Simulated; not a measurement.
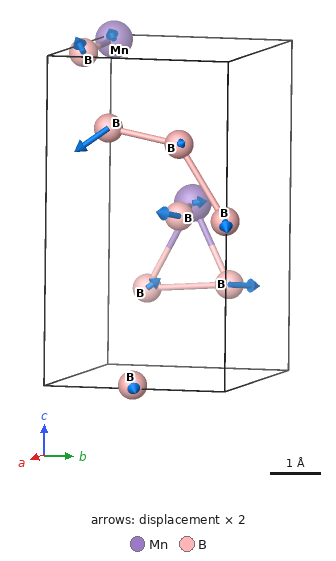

This is a relaxation of a crystal of MnB4 (a generated structure, set up in P1) (coarse preliminary run). The starting structure is drawn; blue arrows show the displacements (the part carried along by the change of the cell is left out), 2 times their true length.

A ball-and-stick model of the cell of the calculation, seen slightly off an axis.

These are results of DFT PBE, scalar-relativistic, plane waves, PAW, not measurements.

Input file:
```yaml
crystal:
  lattice:
    - [-0.0220123039, -0.0601572633, 3.7953530639]
    - [3.8765666409, 0.0163151313, -0.0222426253]
    - [0.0282586363, 6.7118164107, -0.1052856649]
  atoms:
    - { symbol: Mn, position: [1.0285277447, 1.0253460424, -0.0130500882] }
    - { symbol: Mn, position: [1.0230005726, 0.4685291036, 0.4988896115] }
    - { symbol: B, position: [-0.0351658722, 0.4779237102, 0.0084432755] }
    - { symbol: B, position: [-0.0355163542, 0.980118608, 0.5140408533] }
    - { symbol: B, position: [1.080806829, 0.6959560055, 0.2593828102] }
    - { symbol: B, position: [-0.0222740755, 0.3337845594, 0.7856612081] }
    - { symbol: B, position: [1.0197898047, 0.2205489007, 0.2360464435] }
    - { symbol: B, position: [-0.0115799864, 0.7288725787, 0.7444343658] }
    - { symbol: B, position: [0.5333135707, 0.035336413, -0.0197434663] }
    - { symbol: B, position: [0.4190977665, 0.5335840786, 0.4858949866] }
basis:
  ecutwfc: 420
kpoints:
  mp_grid: { grid: [6, 6, 4] }
hamiltonian:
  xc: pbe
scf:
  occupations: { method: gaussian, width: 0.2 }
  lower_state_search: "off"
output:
  forces: true
  stress: true
  eigenvalues: true
relax:
  adjacent_minimum: "off"
  f_tol: 0.025
  max_steps: 60
  cell: { stress_tol: 0.25 }
```

Run as
```bash
dft run input.yaml --threads 1 --pin off --max-ram 2560MiB --backend cpu --events-out ev --progress --plain --runs-dir out
```

Question: What did the optimiser do to the structure, and how much energy did it gain?

Answer: B6 moves most relative to the cell: 0.43 Å roughly along [1 −3 −1]. By element the largest moves are B 0.43 Å, Mn 0.18 Å. The drawn cell changes as follows: a 3.796 → 3.856 Å (+1.6 %), b 3.877 → 3.901 Å (+0.6 %), c 6.713 → 6.746 Å (+0.5 %), α 89.5° → 90.0°, β 91.8° → 99.6°, γ 90.7° → 94.0°; the volume changes by +1.1 %. Some distances before and after: B5–B10 2.058 → 2.587 Å, B6–B8 2.365 → 1.951 Å, Mn2–B10 1.527 → 1.928 Å, B6–B8 (another image) 1.554 → 1.951 Å. Among the angles between lasting bonds that change: Mn1–B6–Mn2 151.1° → 180.0°, B3–B5–B4 154.0° → 180.0°, Mn2–B6–B3 144.4° → 119.9°. The space group (tolerance 0.01 Å) goes from P1 (No. 1) to P-1 (No. 2). The energy falls by 4.396 eV per cell of the calculation in 5 accepted moves (7 points after the start). The largest force component goes from 11 to 0.0005 eV/Å. The pressure goes from 19.25 to 0.10 GPa. At 2 points the geometry stayed and the basis and grid were re-selected for the new cell (energy shift of 10.2 meV per cell of the calculation at most each time).

Limits of the set-up: an element that often carries a moment was run without spin polarisation.

Cost: a run of the PBE cell relaxation behind this (10 atoms in its input) needed 4.7 min of wall time on one thread of Arm Neoverse V2, with a peak memory of 0.48 GiB. The host was shared, so the time is rough. The program was a development build.
